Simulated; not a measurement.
## Electronic structure of ZnSe in real space

```cif
data_structure
_symmetry_space_group_name_H-M 'P 1'
_symmetry_Int_Tables_number 1
_cell_length_a 5.6938
_cell_length_b 8.0512
_cell_length_c 5.5308
_cell_angle_alpha 90.000
_cell_angle_beta 90.001
_cell_angle_gamma 44.982
_cell_volume 179.23
loop_
_atom_site_label
_atom_site_type_symbol
_atom_site_fract_x
_atom_site_fract_y
_atom_site_fract_z
_atom_site_occupancy
Zn1 Zn 0.24727 0.99909 0.99012 1
Zn2 Zn 0.74725 0.49911 0.99009 1
Se1 Se 0.24727 0.24908 0.25831 1
Se2 Se 0.74723 0.24911 0.72193 1
Zn3 Zn 0.24724 0.49910 0.99015 1
Zn4 Zn 0.74727 0.99908 0.99010 1
Se3 Se 0.24727 0.74909 0.25832 1
Se4 Se 0.74725 0.74910 0.72190 1
```

Space group P4/nmm (the run itself found P1); a cell that goes back to a database of computed crystals (as listed there, or changed since), not necessarily the ambient phase; started from the InSe-12 prototype, which need not be the ambient phase; changed on purpose from its base cell (shaken).

Theory: DFT, PBEsol, plane waves, PAW.

In a PAW calculation such maps are meaningful between the atoms, not at the nuclei.

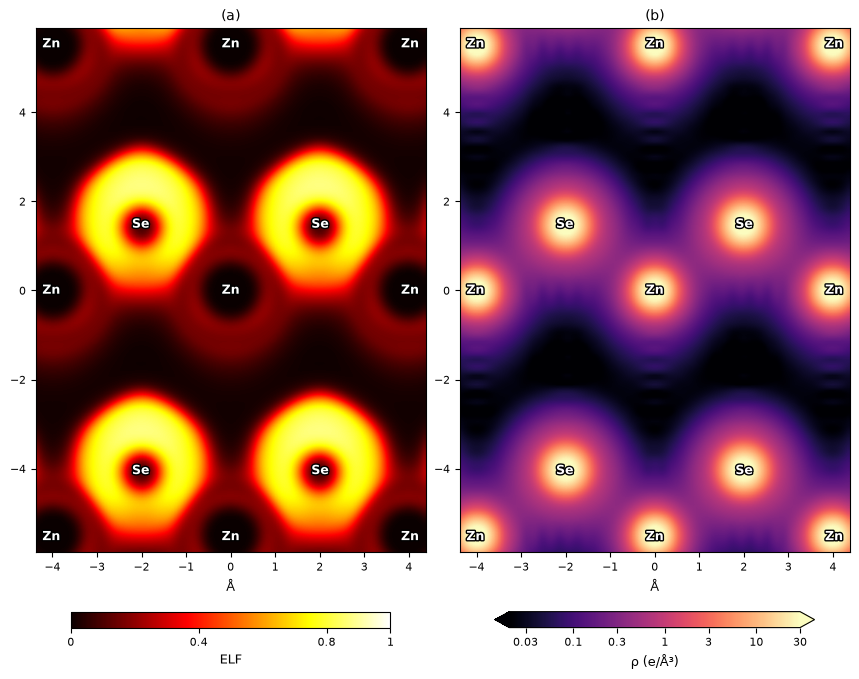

Figure 1. (a) ELF; (b) valence pseudo-density on the (100) plane of the calculation cell.

**What does the map show?**

- The plane passes through Zn and Se nuclei.
- Zn–Se (2.50 Å): ρ at the midpoint is about 0.42 e/Å³; the ELF is about 0.55 at the midpoint.
- Between the atoms the lowest density in this plane is 0.007 e/Å³.

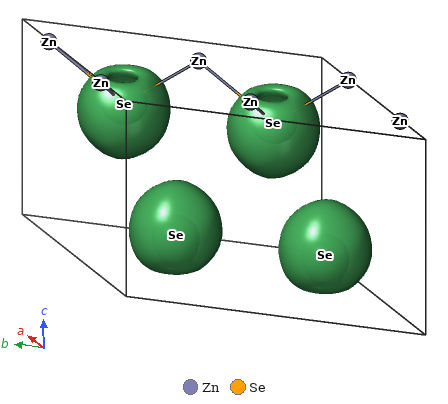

Figure 2. Isosurface of the electron localisation function at 0.7 (green), seen at an oblique angle. Only the valence region is drawn (cores and ρ < 0.01 e/Å³ removed). Sticks mark near contacts.

**Identify the bonds, lone pairs and shells in this picture.**

The ELF exceeds this value in four regions wrapped around Se (the valence shell of each), counted in one cell of 8 atoms. Regions shared between cells count once.

**Does the calculation make it a metal, or give it a gap?**

It is gapped, with a Kohn–Sham gap of 1.7 eV at the computed k-points (the band edges may lie off the mesh, which would make the gap smaller).

The PBEsol relaxation behind this (8 atoms in its input) took 16 min of wall time on 2 threads of Intel Xeon at 2.5 GHz (Skylake/Cascade Lake), with a peak memory of 0.86 GiB. The command was `dft run input.yaml --threads 2 --pin off --max-ram 2211MiB --backend cpu --events-out ev --progress --plain --runs-dir out`. The host was shared, so the time is rough. The program was a development build.
